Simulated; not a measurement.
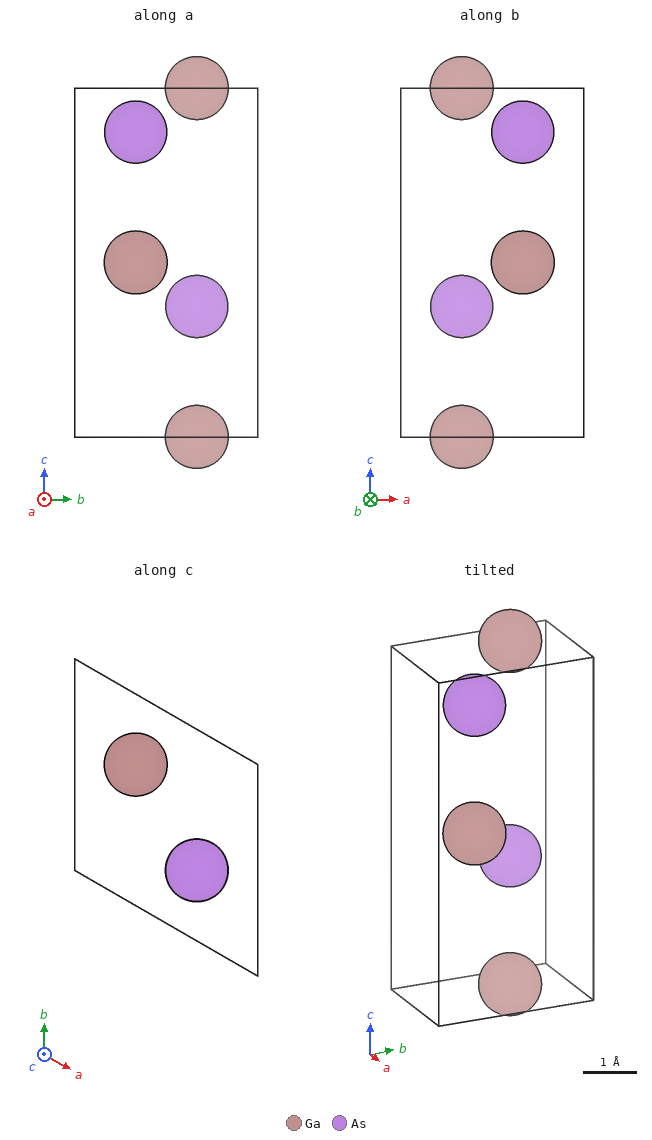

Shown here is a spheres-only view of the crystal, taken along the a axis, along the b axis, along the c axis and slightly off an axis. Atoms at the boundary of the conventional unit cell (the box) are drawn once for each face, edge or corner they touch.

Lattice parameters: a = 3.994 Å, b = 3.994 Å, c = 6.585 Å, α = 90.00°, β = 90.00°, γ = 120.00°. Put a along x and b in the xy plane.

**Transcribe the picture into a POSCAR file.**

```
Ga As
1.0
     3.994    0.000    0.000
    -1.997    3.459    0.000
     0.000    0.000    6.585
Ga As
2 2
Direct
  0.3333 0.6667 0.0006
  0.6667 0.3333 0.5006
  0.3333 0.6667 0.3744
  0.6667 0.3333 0.8744
```

Source of the structure: a structure type filled with these elements by a generator (whether the compound takes this form wasn't checked). Earlier steps of the study may have refined or changed the cell and positions. It went into a calculation with the program.

Timing: the run behind this (4 atoms in its input) took 12 min of wall time on 2 threads of AMD EPYC 7R43 (Zen 3), with a peak memory of 1.2 GiB. The host was shared, and the program was a development build.
